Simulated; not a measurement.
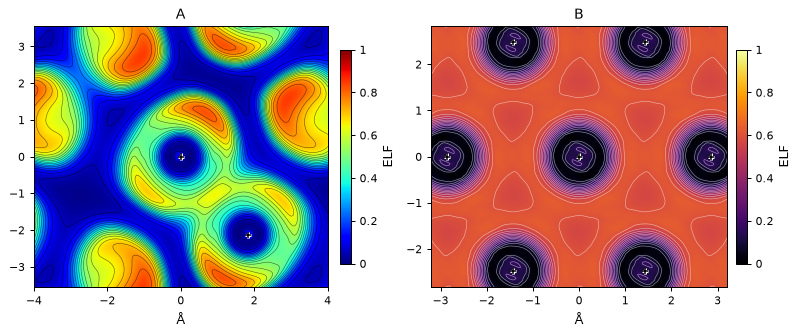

The electron localisation function of 2 systems, each on a plane through atoms (crosses mark nuclei in the plane).

All numbers below come from an electronic-structure code, DFT r2SCAN, scalar-relativistic, plane waves, PAW.

System 1: Al, the (111) plane of the conventional cell. Space group Fm-3m; a structure generated by program, which may or may not match a known phase; computed pressure about −3 GPa in this cell; computed without spin polarisation.

```xyz
4
Lattice="2.8574 2.8574 0.0000 -2.8574 2.8574 0.0000 0.0000 0.0000 4.0410" Properties=species:S:1:pos:R:3 pbc="T T T"
Al   -1.4287    1.4287    0.0000
Al    0.0000    0.0000    2.0205
Al    1.4287    1.4287    0.0000
Al    0.0000    2.8574    2.0205
```

System 2: Te, the (110) plane of the conventional cell. Space group P4₁22; a structure generated by program, which may or may not match a known phase.

```cif
data_structure
_symmetry_space_group_name_H-M 'P 1'
_symmetry_Int_Tables_number 1
_cell_length_a 4.5286
_cell_length_b 4.5286
_cell_length_c 7.3098
_cell_angle_alpha 90.000
_cell_angle_beta 90.000
_cell_angle_gamma 90.003
_cell_volume 149.91
loop_
_atom_site_label
_atom_site_type_symbol
_atom_site_fract_x
_atom_site_fract_y
_atom_site_fract_z
_atom_site_occupancy
Te1 Te 0.83247 0.50000 0.25000 1
Te2 Te 0.50003 0.16756 0.99995 1
Te3 Te 0.16756 0.50003 0.75000 1
Te4 Te 0.50000 0.83247 0.49995 1
```

> Match each panel to its system.

Panel A is system 2, Te: the plane holds Te. Te–Te (2.81 Å): the ELF peaks at about 0.65 between the atoms. Panel B is system 1, Al: the plane holds Al. Al–Al (2.86 Å): the ELF peaks at about 0.65 between the atoms.

Run times: of two timed runs behind this (r2SCAN single point), the shorter needed 63 s of wall time and the longer 6 min, on one thread of Arm Neoverse V1. Launch command: `dft run input.yaml --threads 1 --pin off --max-ram 2560MiB --backend cpu --events-out ev --progress --plain --runs-dir out`. The hosts were shared, so the times are rough. The program was a development build.
